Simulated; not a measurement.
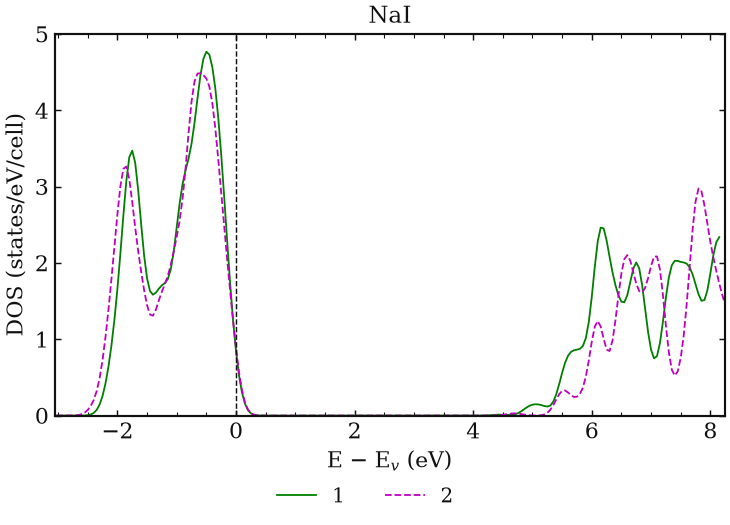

Total densities of states of NaI, space group Fm-3m (No. 225), 2 atoms in the cell, rocksalt type, by two methods on the same cell. The curves are built from the levels of the k mesh with Gaussians 0.3 eV wide, which also blur the band edges. Each is counted from its own valence-band top.

Q: Which curve is which? The methods: HSE06, r2SCAN.

A: 1 is r2SCAN; 2 is HSE06. r2SCAN gives a gap of 4.45 eV and HSE06 gives a gap of 4.69 eV.

Settings. r2SCAN: DFT, r2SCAN, plane waves, PAW, no spin polarisation, 8×8×8 k mesh, 500 eV cutoff. HSE06: DFT, HSE06, plane waves, PAW, no spin polarisation, 6×6×6 k mesh, 420 eV cutoff.

Spin-orbit coupling is left out, which matters for I.

Wall time of the runs with 2 atoms in the input: r2SCAN single point, 6.2 s; HSE06 single point, 1.7 min. They ran on 2 threads (processor not recorded). The times give a sense of scale, and aren't a controlled comparison. The program was a development build.
